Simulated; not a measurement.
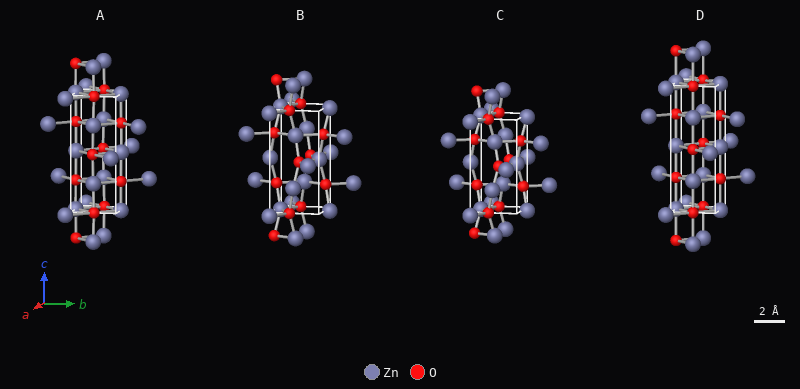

4 geometries from one relaxation of a crystal of ZnO (a generated structure, set up in P4_322) (coarse preliminary run), in shuffled order. The picture is a ball-and-stick view of the cell of the calculation, seen slightly off an axis.

These are results of DFT PBE, scalar-relativistic, plane waves, PAW, not measurements. (plane-wave cutoff 420 eV; k-point mesh 6 × 6 × 4; occupations gaussian; smearing width 0.1 eV; no spin polarisation; cell and atoms relaxed; force threshold 0.04 eV/Å; at most 70 steps)

Q: Order the frames from highest to lowest energy.

A: C, B, A, D. They are steps 0, 2, 6, 14, at +1384 meV per atom, +320 meV per atom, +107 meV per atom relative to the last. The largest moves relative to the cell, 0.34 Å, are those of Zn and O atoms. By element the largest moves are Zn 0.34 Å, O 0.34 Å. The volume changes by +23.5 %, with a = b 3.206 → 3.066 Å (−4.4 %), c 6.394 → 8.633 Å (+35.0 %). Near-neighbour distances that change, for instance: Zn–Zn 2.379 → 3.059 Å, O–Zn 2.818 → 2.168 Å, O–Zn 1.676 → 2.158 Å, O–Zn 1.833 → 2.168 Å. New near contacts form: O–Zn (2.82 → 2.17 Å). Bond angles that change, for instance: O–Zn–O 122.0° → 90.0°, Zn–O–Zn 122.0° → 90.0°, O–Zn–O 155.4° → 180.0°. The space group (tolerance 0.01 Å) goes from P4_322 (No. 95) to I4/mmm (No. 139). The energy falls by 1384 meV per atom in 11 accepted moves (14 points after the start). Largest force component: 1.6 eV/Å at the start, 0.00019 eV/Å at the end. The pressure goes from 138.87 to 0.03 GPa. The SCF was repeated 3 times at an unchanged geometry on a basis and grid sized afresh for the cell, which shifted the energy by 64.5 meV per atom at most. Cost: 2.3 min on 1 thread of Arm Neoverse V2 (shared host), peak memory 0.36 GiB.
